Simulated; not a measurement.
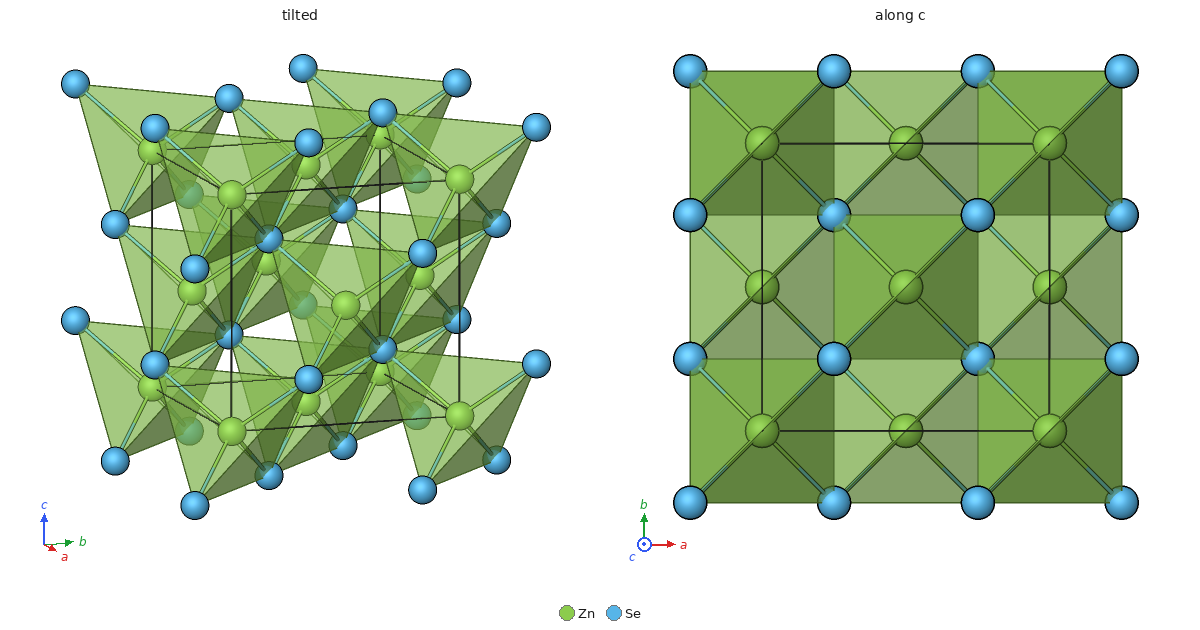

The crystal in a polyhedral representation, seen slightly off an axis and along the c axis. The conventional unit cell is drawn as a box. Some atoms of the next cells are drawn as well. Cell: a = 5.73 Å, b = 5.73 Å, c = 5.73 Å, α = 90.00°, β = 90.00°, γ = 90.00°.

The initial geometry was a random cell made by a generator, so it need not be a real form of the compound. Earlier steps of the study, as a rule a relaxation of our own, may have changed the cell and positions, so they can lie some per cent off the listed ones. The program was used for an electronic-structure calculation on it.

### State composition, symmetry and coordination.

It has the composition ZnSe. It belongs to space group F-43m (No. 216) and has a face-centred cubic lattice. The arrangement is known as zinc blende (sphalerite type). The cell comprises 4 formula units: 4 Zn, 4 Se. The polyhedra are ZnSe4 tetrahedra; they share corners. Each Zn atom is coordinated by four Se in a tetrahedral arrangement at about 2.5 Å. The coordination shell of Se holds four Zn in a tetrahedral arrangement at about 2.5 Å.

Run with DFT PBE, scalar-relativistic, plane waves, PAW and these settings: a kinetic-energy cutoff of 420 eV, k-points about 0.24 Å⁻¹ apart, Gaussian smearing of 0.02 eV, no spin polarisation.

### What is the band gap, if any?

A semiconductor at this level, with a gap of 1.15 eV, direct.

### What does a Bader analysis give?

Zn +0.75 e; Se -0.75 e.

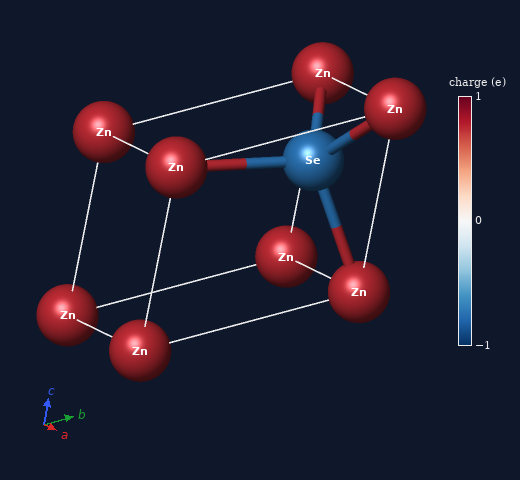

The atoms coloured by those charges. The run's cell of 2 atoms is drawn, so axes and origin can differ from the first picture.

### Does this geometry sit at a stationary point of the energy?

Yes. All forces vanish to within 0.01 eV/Å. The pressure is 0.0 GPa, close to zero.

The PBE single point behind this (2 atoms in its input) took 25 s on one thread of Arm Neoverse V1, with a peak memory of 0.32 GiB. Command: `dft run input.yaml --threads 1 --pin off --max-ram 2560MiB --backend cpu --events-out ev --progress --plain --runs-dir out`. The host was shared, so the time is rough. The program was a development build.
